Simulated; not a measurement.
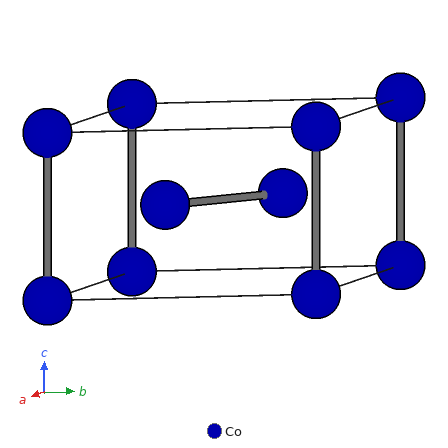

System: Co, space group P6/mmm (No. 191). The picture shows the conventional cell.

The given structure:
```xyz
3
Lattice="3.9652 0.0000 0.0000 -1.9826 3.4340 0.0000 0.0000 0.0000 2.4365" Properties=species:S:1:pos:R:3 pbc="T T T"
Co    0.0000    0.0000    0.0000
Co    0.0000    2.2893    1.2182
Co    1.9826    1.1447    1.2182
```

Method: plane-wave DFT, scalar-relativistic PAW made under PBE with cores redone for the functional, no dispersion; the given relaxed cell is scaled uniformly, energy at zero smearing counts from the unscaled cell, pressure at the given Fermi-Dirac smearing is positive in compression. Level: BLYP, no spin polarisation.

- wave cutoff: 420 eV
- smearing width: 0.1 eV
- k mesh: 10×10×14

V(given) is 11.06 Å³/atom; the printed pressures vanish at a volume slightly off the minimum of the energy fit, as a finite basis (Pulay stress) and smearing make them.

Predict the energy change per atom and pressure against V/V(given). The V/V(given) takes the values 0.88, 0.92, 0.96, 1.00, 1.04, 1.08, 1.12.

A third-order Birch–Murnaghan fit gives V0 = 11.01 Å³/atom, B0 = 211 GPa and B′ = 4.8. The energy change per atom is 124 meV at V/V(given) 0.88 and 90 meV at 1.12; the lowest computed point is at V/V(given) 1.00 (0 meV), and no other minimum shows. The pressure falls from 36.07 GPa at V/V(given) 0.88 to −17.86 GPa at 1.12, and changes sign near 1.00.

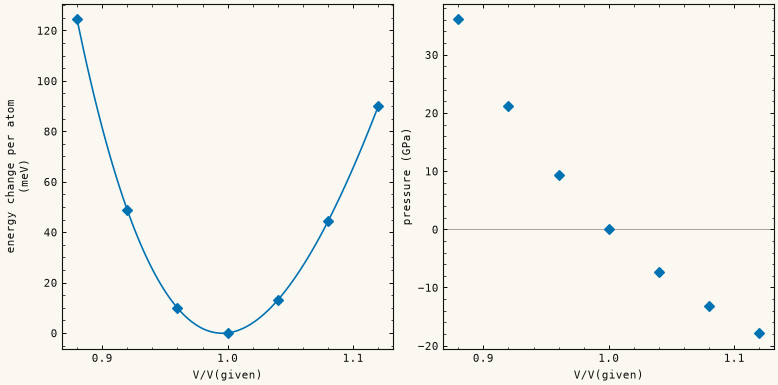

Keep in mind: held non-magnetic: a magnetic state may lie lower.

Cost: 7 timed runs behind this (BLYP equation of state; inputs of 3 atoms) took 2.1 to 2.9 s of wall time each (median 2.6 s), on 2 threads (processor not recorded). The program was a development build.
